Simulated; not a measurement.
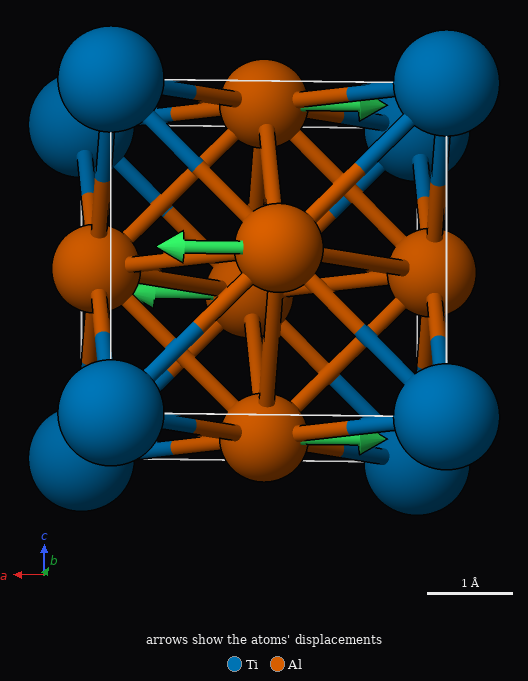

One vibrational mode of crystalline TiAl₃ (a generated structure) at the zone centre. Displacements are drawn as green arrows; their common scale and sign are arbitrary. Style: ball-and-stick. Shown: the cell of the calculation, from a free direction.

The calculation used DFT PBE, scalar-relativistic, plane waves, PAW. Set-up: plane-wave cutoff 420 eV; k-point mesh 12 × 12 × 12; occupations fermi dirac; smearing width 0.15 eV; no spin polarisation.

The frequencies depend somewhat on the k-mesh and the smearing.

### Give the symmetry, activity and frequency of this mode.

This is the T₂u mode (triply degenerate; one member of the set is drawn) at 8.12 THz, optical level 2 of 3, counted from below, silent by symmetry (neither infrared- nor Raman-active). The Ti atoms stay at rest; atoms of one kind move against one another, with no net shift of their sublattice.

Run time: the PBE phonon run behind this needed 3.9 min of wall time on one thread of AMD EPYC 9R45 (Zen 5), with a peak memory of 1.1 GiB. The host was shared with other jobs. The program was a development build.
